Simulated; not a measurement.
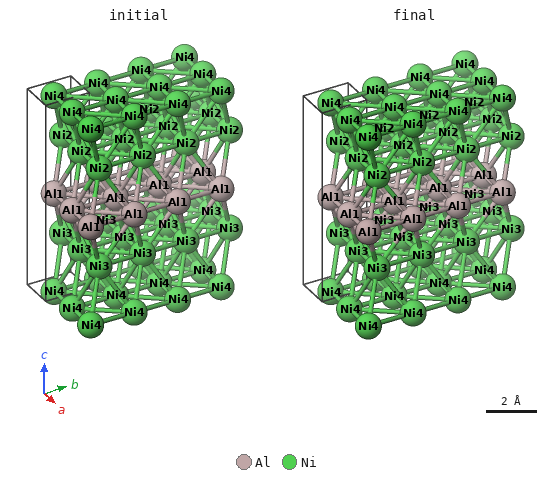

The structure of solid AlNi$_{3}$ (a generated structure, set up in P-6m2) (coarse preliminary run) before (left) and after (right) a relaxation, at one scale.

The picture is a ball-and-stick view of the cell of the calculation, repeated 3 × 4 × 1 with one cell outlined, seen slightly off an axis.

Level of theory: DFT PBE, scalar-relativistic, plane waves, PAW. Set-up: plane-wave cutoff 420 eV; k-point mesh 6 × 6 × 2; occupations gaussian; smearing width 0.1 eV; collinear spin; cell and atoms relaxed; force threshold 0.04 eV/Å; at most 70 steps.

Question: Summarise the run.

Answer: The largest moves relative to the cell, 0.043 Å, are those of Ni2 and Ni3. Ni2 goes along −c. Al stays in place. Cell: a = b 2.544 → 2.615 Å (+2.8 %), c 8.166 → 7.867 Å (−3.7 %). Volume +1.8 %. Some distances before and after: Ni2–Ni2 2.544 → 2.615 Å, Al1–Al1 2.544 → 2.615 Å, Al1–Ni2 2.515 → 2.445 Å. The space group stays P-6m2 (No. 187). Over 3 accepted moves (4 points after the start) the energy falls by 30.8 meV per atom. The largest force component goes from 0.41 to 0.0065 eV/Å. The pressure goes from 2.92 to −0.12 GPa. The SCF was repeated once at an unchanged geometry on a basis and grid sized afresh for the cell, which shifted the energy by 0.1 meV per atom at most. The program noted that the starting moments weren't kept.

Limits of the set-up: the k-point mesh may be coarse for a cell with partly filled bands.

Time and hardware: the PBE cell relaxation behind this (4 atoms in its input) needed 28 s of wall time on one thread of Intel Xeon 6975P-C (Granite Rapids), with a peak memory of 0.39 GiB. Launch command: `dft run input.yaml --threads 1 --pin off --max-ram 2560MiB --backend cpu --events-out ev --progress --plain --runs-dir out`. The host was shared, so the time is rough. The program was a development build.
